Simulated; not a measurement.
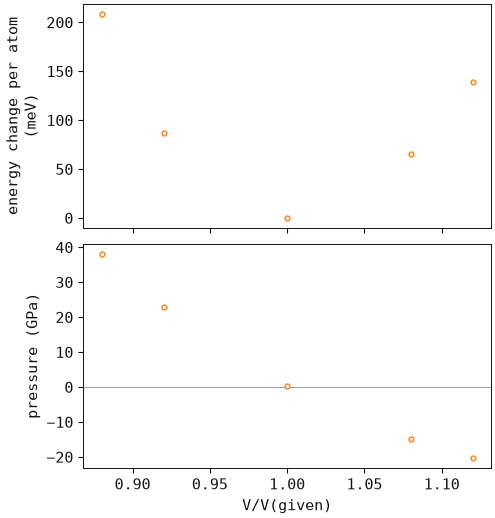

The plot gives the computed energy change per atom and pressure against V/V(given) for Mo, space group Fm-3m (No. 225).

Cell as given: a = 2.844 Å, b = 2.844 Å, c = 2.844 Å, α = 60.00°, β = 60.00°, γ = 60.00°; 1 atom.

How it was computed, with an electronic-structure code: plane-wave DFT, scalar-relativistic PAW made under PBE with cores redone for the functional, no dispersion; the given relaxed cell is scaled uniformly, energy at zero smearing counts from the unscaled cell, pressure at the given Fermi-Dirac smearing is positive in compression. Level: RPBE, no spin polarisation.

- wave cutoff: 420 eV
- smearing width: 0.1 eV
- k mesh: 15×15×15

V(given) is 16.27 Å³/atom.

The points at V/V(given) 0.96 and 1.04 are left out of the plot. What values does the calculation give there?

```tsv
V/V(given)	energy change per atom (meV)	pressure (GPa)
0.96	20	10.44
1.04	17	-8.07
```

Time and hardware: 7 timed runs behind this (RPBE equation of state) took 0.88 to 1.4 s of wall time each (median 1 s), on 2 threads (processor not recorded). The program was a development build.
